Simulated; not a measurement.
## Single-point calculation of W

The run: single-point calculation of W (2 atoms in the cell). Method and program: DFT, PBE, PAW with the program's default frozen-core files, scalar-relativistic, no spin polarisation.

It belongs to a series of runs on one base structure; here: bulk in the slab's orientation, PAW files. Figures and captions count atoms from 1; the log counts them from 0 in places.

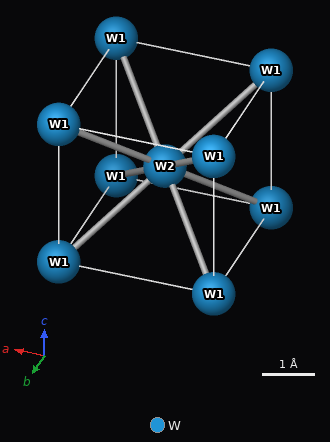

Fig. 1: The structure as given in the input (ball-and-stick view of the cell of the calculation, seen at an oblique angle; atoms are numbered from 1 in the order of the input). Near neighbours in the crystal (not all of them lie inside the picture): W has 8 W at 2.76 Å.

### Key numbers

- outcome: converged
- space group (tolerance 0.01 Å): Im-3m (229)
- electrons treated: 28
- free energy: −20769.6529 eV
- Fermi energy: 22.171 eV
- pressure: −0.08 GPa
- largest force (length of the vector): under 0.001 eV/Å
- hardware: 1 thread of Intel Xeon (Granite Rapids), 32 GiB of memory available, shared host
- wall time: 1.4 s
- peak memory: 0.37 GiB

### Remarks

Spin–orbit coupling is left out, which matters for W.

### Input file
```yaml
crystal:
  lattice:
    - [3.1834185696, 0.0, 0.0]
    - [0.0, 3.1834185696, 0.0]
    - [0.0, 0.0, 3.1834185696]
  atoms:
    - { symbol: W, position: [0.0, 0.0, 0.0] }
    - { symbol: W, position: [0.5, 0.5, 0.5] }
kpoints:
  mp_grid: { grid: [11, 11, 11] }
scf:
  occupations: { method: fermi_dirac, width: 0.08 }
hamiltonian:
  xc: pbe
  pseudopotentials: { kind: paw }
output:
  forces: true
  stress: true
  eigenvalues: true
  write_density: true
  write_potential: true
  elf: true
  volumetric_format: npy
```

Command:
```bash
dft run input.yaml --threads 1 --pin off --max-ram 3584MiB --backend cpu --events-out ev --progress --plain --runs-dir out
```

### Log
```
Engine: dft, x86_64-unknown-linux-gnu
Pseudopotentials: kind: paw
Pseudopotential: W, paw, valence charge 14, recommended cutoff 420 eV (normal), W.paw
Functional definition: PBE
  parameter kappa = 0.804
  parameter beta = 0.06672455060314922
  exchange = pbe_x(kappa = kappa, mu = beta*pi^2/3)
  correlation = pbe_c(beta = beta)
Crystal: 2 atoms, lattice volume = 32.261 Å³
Basis set: ecut = 420 eV, 619 PW (Γ), exchange–correlation on 48×48×48 points (8 copies of the dense FFT grid, shifted against one another)
Bands: 18, of which v1, the nominal top of the filled ones, is band 14 counted from 1 (13 counted from 0)
Symmetry: 96 space group operations
Space group: Im-3m (ITA 229), of the structure as read, at distance tolerance 3.2e-5 Å
k-points: 56 of 1331
Non-local potential: W, projectors of the file, l = 0: 3, l = 1: 2, l = 2: 2, l = 3: 1
PAW form: soft (Blöchl's): semilocal exchange-correlation on the pseudo side does not see the compensation charge
PAW one-centre angular grid: W, 590 points (default); XC on 64 Gauss nodes
Initial density: superposition of atomic densities (neutral atoms: chi_scale 0, normalization atom), corrected by the library's trained network
Initial wavefunctions: pseudopotential atomic-orbital guess
Functional: x = pbe(κ = 0.804, μ = 0.2195149727645171), c = pbe(β = 0.06672455060314922)
SCF iter   1: F=—  HF=-20769.652090 eV  |F-HF|=—  |Δ(HF+E_count)|=         —  Δρ=1.67e-3  dr2=4.33e-4  ethr=1.77e-3  ⟨swp⟩=5.0  Hψ=4163  notcnv=0
preconditioner: auto → none  [metal: Δε(μ)=0.044 eV  Ē_g=5.527 eV  σ=0.080 eV  W_gap=0.14  n_scr=6 (ndim 8)  ℏωp=22.6 eV  f_vac=0.000  D(μ)=1.18/eV (n_scr^D=6)  sad-step TF]
SCF iter   2: F=—  HF=-20769.652915 eV  |F-HF|=—  |Δ(HF+E_count)|=   8.25e-4  Δρ=1.02e-3  dr2=1.79e-4  ethr=1.55e-6  ⟨swp⟩=2.4  Hψ=2234  notcnv=0
SCF iter   3: F=—  HF=-20769.652952 eV  |F-HF|=—  |Δ(HF+E_count)|=   3.70e-5  Δρ=2.59e-4  dr2=1.18e-5  ethr=6.38e-7  ⟨swp⟩=2.0  Hψ=1706  notcnv=0
SCF iter   4: F=—  HF=-20769.652942 eV  |F-HF|=—  |Δ(HF+E_count)|=   1.03e-5  Δρ=6.74e-5  dr2=5.62e-7  ethr=4.22e-8  ⟨swp⟩=2.1  Hψ=1642  notcnv=0
iter 5 did not close the SCF: its close was put off for the readings that it lacked (scf_convergence_deferred on its scf_iter line)
SCF iter   5: F=-20769.652942 eV  HF=-20769.652942 eV  |F-HF|=1.85e-9  |Δ(HF+E_count)|=   1.41e-7  Δρ=4.66e-6  dr2=3.42e-9  ethr=2.01e-9  ⟨swp⟩=2.3  Hψ=1790  notcnv=0
SCF iter   6: F=-20769.652942 eV  HF=-20769.652942 eV  |F-HF|=7.28e-12  |Δ(HF+E_count)|=  8.88e-10  Δρ=1.98e-7  dr2=3.45e-12  ethr=1.22e-11  ⟨swp⟩=5.0  Hψ=5535  notcnv=0
SCF 1 converged in 6 iterations: F = -20769.652942 eV  dr2 = 3.45e-12
  greatest PAW one-centre occupation: 1.000 electrons in one spin orbital (limit 2), on the W atom at site 1 (counted from 0), in its partial waves of l = 0
SCF converged after 6 iterations
Free energy (F): -20769.652942 eV
Harris-Foulkes:  -20769.652942 eV  (|F-HF|=7.28e-12)
Internal energy: -20769.629220 eV  (E = F + TS)
E sigma→0 (E₀):  -20769.641081 eV
Entropy (-TS):   -0.023721 eV (-11.861 meV/atom)
Fermi energy:    22.170864 eV
--- Per-component energies (eV) ---
  E_band       = -174.644562
  E_kinetic    = 899.044159
  E_local      = -1221.508391  (includes V_loc(G=0)·N_el)
  E_nonlocal   = 0.612207
  E_hartree    = 437.121450
  E_xc         = -533.663506
  E_vxc        = -477.293901  (∫ρ·V_xc dr)
  E_paw        = -17124.791684  (= ΣΔE_a)
  E_vpaw       = -249.741458  (= ΣTr[D̂ρ^β])
  E_aug_tail   = -0.000126  (compensation charges beyond the density's cutoff)
  E_ewald      = -3226.443330
  E_smearing   = -0.023721  (= −TS)
  E_closure    = 0.000000  (closes the sum)
  Σ components = -20769.652942   (vs F -20769.652942, Δ=0.00e0)
--- Forces (eV/Å), atoms counted from 1 ---
  atom   1  W      0.00000000    -0.00000000     0.00000000
  atom   2  W      0.00000000    -0.00000000     0.00000000
  max |Σ_I F_I| component: 3.25e-29 eV/Å
--- Stress (GPa, compression-positive) ---
       -0.076473      -0.000000       0.000000
       -0.000000      -0.076473       0.000000
        0.000000       0.000000      -0.076473
  P = ⅓ Tr σ = -0.0765 GPa (-0.765 kbar)
--- Band table (eV; the first three rows and the last of 56) ---
  k-point 0: bands = ["-51.9418", "-51.7236", "-16.4240", "-16.4240", "-16.4240", "-15.5678", "-15.5678", "-15.5678", "12.6467", "16.4815", "16.4815", "20.9738", "20.9738", "20.9738", "24.3931", "24.3931", "27.2188", "27.2188"]
  k-point 1: bands = ["-51.9368", "-51.7274", "-16.4243", "-16.4062", "-16.4062", "-15.6043", "-15.5845", "-15.5845", "12.8434", "16.5845", "16.6370", "20.9541", "20.9541", "21.0646", "24.0928", "24.4967", "26.3914", "26.3914"]
  k-point 2: bands = ["-51.9223", "-51.7387", "-16.4210", "-16.3543", "-16.3543", "-15.7058", "-15.6335", "-15.6335", "13.4129", "16.8918", "17.0507", "20.9218", "20.9218", "21.3344", "23.3019", "24.7849", "25.0400", "25.0400"]
  k-point 55: bands = ["-51.8093", "-51.8086", "-16.3463", "-16.2652", "-16.2652", "-16.0931", "-16.0931", "-16.0094", "18.7141", "19.0464", "19.0464", "19.4742", "19.4742", "19.5082", "25.3605", "25.3605", "25.3639", "25.3639"]
```

### File rho_z.tsv
```
# z_ang	rho[e/angstrom^3]
# format = dft-planar-average/11
# lattice	3.183418570	0.000000000	0.000000000
# lattice	0.000000000	3.183418570	0.000000000
# lattice	0.000000000	0.000000000	3.183418570
# sites	2
# site	74	0.000000000	0.000000000	0.000000000
# site	74	1.591709285	1.591709285	1.591709285
0.000000	1.091706e0
0.132642	1.079745e0
0.265285	1.026165e0
0.397927	9.097720e-1
0.530570	7.518094e-1
0.663212	6.142258e-1
0.795855	5.598307e-1
0.928497	6.142258e-1
1.061140	7.518094e-1
1.193782	9.097720e-1
1.326424	1.026165e0
1.459067	1.079745e0
1.591709	1.091706e0
1.724352	1.079745e0
1.856994	1.026165e0
1.989637	9.097720e-1
2.122279	7.518094e-1
2.254921	6.142258e-1
2.387564	5.598307e-1
2.520206	6.142258e-1
2.652849	7.518094e-1
2.785491	9.097720e-1
2.918134	1.026165e0
3.050776	1.079745e0
```

### File v_z.tsv
```
# z_ang	v_es[eV]	v_tot[eV]
# format = dft-planar-average/11
# xc	pbe
# density_cutoff_ev	1680
# datasets	W=:simpson_from_first_knot:soft
# lattice	3.183418570	0.000000000	0.000000000
# lattice	0.000000000	3.183418570	0.000000000
# lattice	0.000000000	0.000000000	3.183418570
# sites	2
# site	74	0.000000000	0.000000000	0.000000000
# site	74	1.591709285	1.591709285	1.591709285
0.000000	6.971454e0	-7.557956e0
0.132642	7.315028e0	-7.134949e0
0.265285	8.280321e0	-5.924175e0
0.397927	9.675410e0	-4.098656e0
0.530570	1.121611e1	-2.011386e0
0.663212	1.245355e1	-3.287965e-1
0.795855	1.292064e1	3.012643e-1
0.928497	1.245355e1	-3.287965e-1
1.061140	1.121611e1	-2.011386e0
1.193782	9.675410e0	-4.098656e0
1.326424	8.280321e0	-5.924175e0
1.459067	7.315028e0	-7.134949e0
1.591709	6.971454e0	-7.557956e0
1.724352	7.315028e0	-7.134949e0
1.856994	8.280321e0	-5.924175e0
1.989637	9.675410e0	-4.098656e0
2.122279	1.121611e1	-2.011386e0
2.254921	1.245355e1	-3.287965e-1
2.387564	1.292064e1	3.012643e-1
2.520206	1.245355e1	-3.287965e-1
2.652849	1.121611e1	-2.011386e0
2.785491	9.675410e0	-4.098656e0
2.918134	8.280321e0	-5.924175e0
3.050776	7.315028e0	-7.134949e0
```

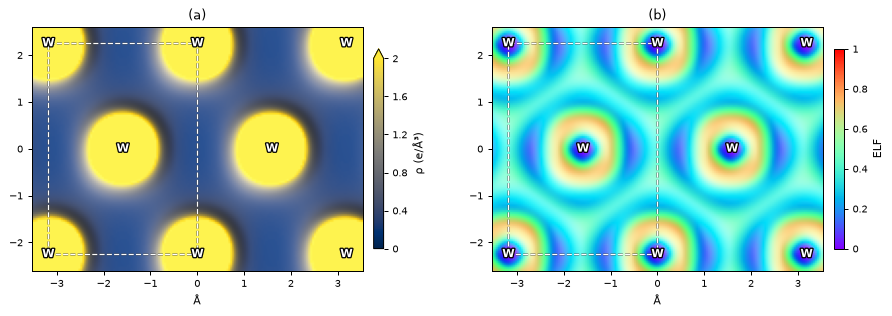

Fig. 2: (a) valence electron density; (b) electron localisation function on the (011̄) plane of the conventional cell. The section cuts through W sites. W–W (2.76 Å): ρ at the midpoint is about 0.41 e/Å³; the ELF is about 0.40 at the midpoint, as expected for nearly free electrons, as in a simple metal. Away from the nuclei the density in this plane falls to 0.26 e/Å³ at its lowest. The strong features right at W lie inside the PAW spheres (semicore, d or f shells) and say nothing about bonding. The fields are those of the smooth PAW valence density.

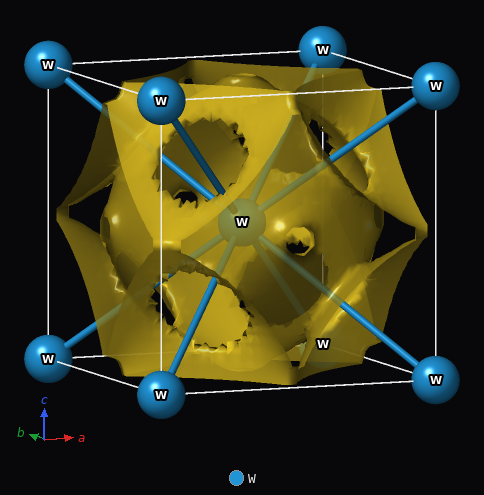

Fig. 3: Isosurface of the electron localisation function at 0.4 (yellow), seen slightly off an axis. Only the valence region is drawn (cores and ρ < 0.01 e/Å³ removed). Sticks mark near contacts. The outline is the cell set on symmetry axes. The ELF exceeds this value in one network that runs through the whole crystal, counted in one cell of 2 atoms. Profiles from the grid: W–W (2.76 Å): the ELF is about 0.40 at the midpoint, which marks nearly free electrons, as in a simple metal.

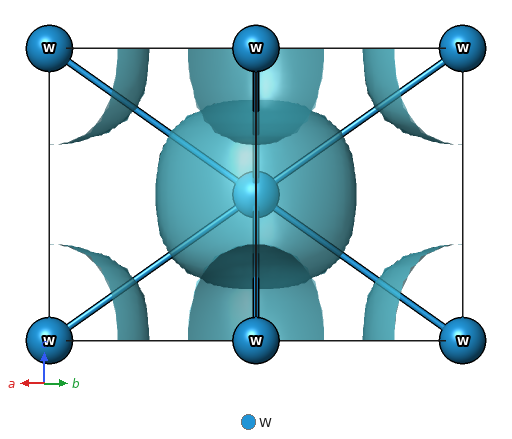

Fig. 4: Isosurface of the valence electron density at 0.5 e/Å³ (cyan), seen along [110]. Sticks mark near contacts. The outline is the cell set on symmetry axes. At this value the density breaks into separate islands; it holds about 75 % of the electrons treated as valence (semicore included). It is pinched off along the W–W (2.76 Å) contacts. On the grid the lowest density along these lines, outside the cores, is 0.41 e/Å³ (W–W, 2.76 Å).
